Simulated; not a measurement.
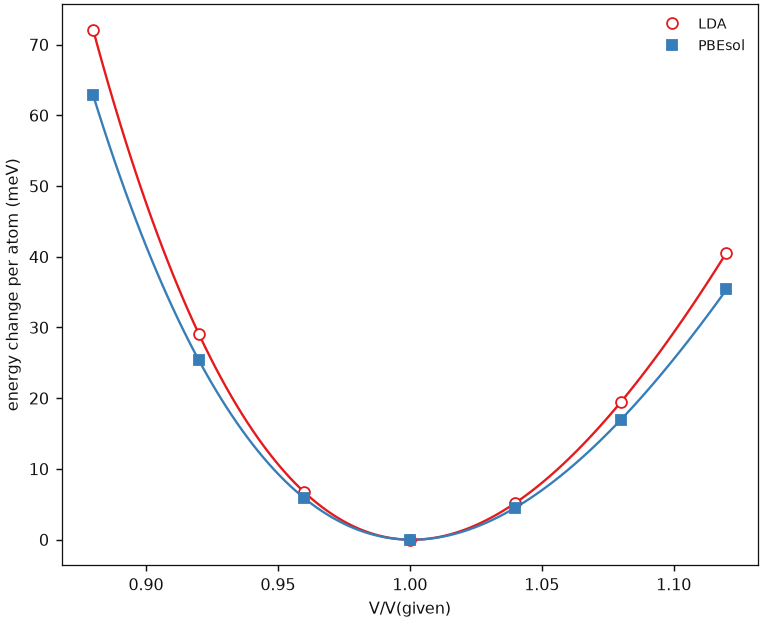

Plotted: energy change per atom against V/V(given), with one curve for each functional, for Cd (space group Pm-3m).

How it was computed, with an electronic-structure code: plane-wave DFT, scalar-relativistic PAW made under PBE with cores redone for the functional, no dispersion; the given relaxed cell is scaled uniformly, energy at zero smearing counts from the unscaled cell, pressure at the given Fermi-Dirac smearing is positive in compression. All runs: no spin polarisation.

- wave cutoff: 420 eV
- smearing width: 0.1 eV
- k mesh: 12×12×12

V(given) differs: LDA 23.21 Å³/atom, PBEsol 24.49 Å³/atom.

Q: Order the curves by fitted bulk modulus, smallest first.

A: PBEsol 42.1, LDA 51.0 GPa.

Cost: 14 timed runs behind this took 0.64 to 1.4 s of wall time each (median 0.88 s), on 2 threads of Intel Xeon Platinum 8375C (Ice Lake) or Intel Xeon Platinum 8488C (Sapphire Rapids). The hosts were shared, and the program was a development build.
